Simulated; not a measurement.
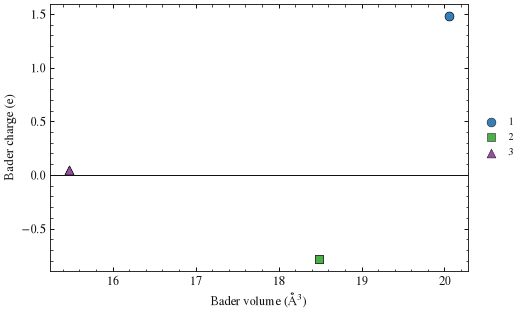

Bader charges of the atoms (positive: electrons lost), against the volumes of their basins.

Calculation on CeSi₂Pd₂, space group I4/mmm, 10 atoms in the cell, a structure borrowed from another compound.

Level of theory: DFT with PBE, PAW plane waves, Ueff = 2.04 eV on Ce f, spin-polarised, 4×4×4 k mesh, 420 eV cutoff, Fermi-Dirac smearing of 0.048 eV.

> Which number is which element?

1 is Ce; 2 is Pd; 3 is Si. The Bader charges are Ce +1.48 e, Si +0.04 e and Pd −0.78 e.

The run may have settled in a state above the lowest, so this need not be the ground state. The structure was built from a prototype or by substitution, so it need not be a known phase. The cell is at 5 GPa in this functional.

Timing: the run behind this (10 atoms in its input) needed 2.3 min on 2 threads (processor not recorded). The program was a development build.
